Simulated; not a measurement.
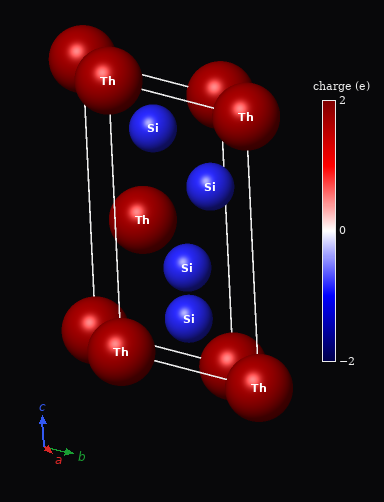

This spheres-only model is shown slightly off an axis. Atoms at the boundary of the cell (the run's own, in a reduced setting) (the box) are drawn once for each face, edge or corner they touch. The atoms of this ThSi₂ cell are coloured by their Bader charge.

Setup: unnamed code, DFT r2SCAN, scalar-relativistic, plane waves, PAW; a kinetic-energy cutoff of 500 eV, k-points about 0.21 Å⁻¹ apart, Gaussian smearing of 0.05 eV, no spin polarisation.

Which way does the charge move?

Answer. Most positive: Th; most negative: Si. Charges: about Th +1.7 e; Si -0.8 e.

Its origin is a structure type known for this compound. Earlier steps of the study may have refined or changed the cell and positions. It was run through an electronic-structure code as a DFT input.

Cost: the r2SCAN single point behind this (6 atoms in its input) took 37 s of wall time on 8 threads (processor not recorded). The program was a development build.
